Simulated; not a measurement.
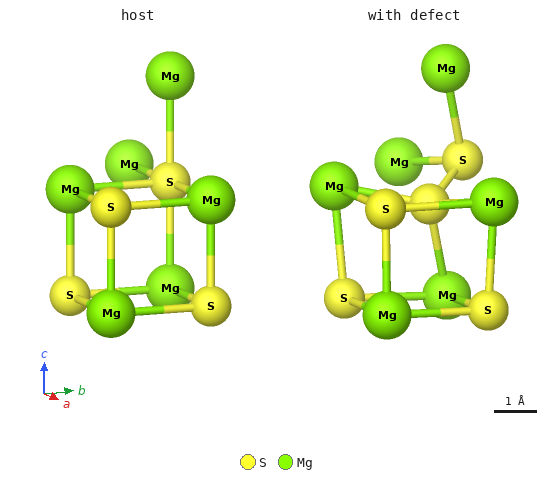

Left: perfect MgS. Right: the same region with one point defect, after relaxing the atoms in a supercell of 64 sites. A ball-and-stick model of the atoms within 3.8 Å of one point, seen slightly off an axis.

The calculation used an electronic-structure code, DFT, PBEsol, PAW, plane waves. Settings: plane-wave cutoff 420 eV; k-point mesh 1 × 1 × 1; mesh shifted by (0.25, 0.25, 0.25); collinear spin. Fermi-Dirac smearing of 0.01 eV. A uniform background neutralises the charged cell. The axes drawn are those of the host's conventional cell.

Q: Which defect is it?

A: An extra sulfur atom is put between the host's atoms (an interstitial).

The charge state of the cell is +1.

Q: What does the relaxation do around it?

A: The S atom starts at a place that has, in the undisturbed host, about 4 Mg at 2.24 Å, 4 S at 2.24 to 2.25 Å around it and ends with 1 S at 1.99 Å, 2 Mg at 2.34 to 2.38 Å. Of the host's atoms, a sulfur atom moves furthest from its site, by 0.99 Å. The S atom itself moves about 1.26 Å from where it was put, the exact value depending on how a shift of the host is counted. The cell's net moment is 1.00 μB.

Limits of the set-up: the cell is charged, on a uniform background, and energies carry no finite-size correction.

Timing: the PBEsol relaxation behind this (65 atoms in its input) took 10 s on one NVIDIA GB200 GPU, with 8 threads of Arm Neoverse V2. Command: `dft run in.yaml --threads 8 --pin off --max-ram 118750MiB --runs-dir r --events-out ev --progress --plain --backend cuda --devices 0, --max-vram 170GiB`. The machine was shared with other jobs. The program was a development build.
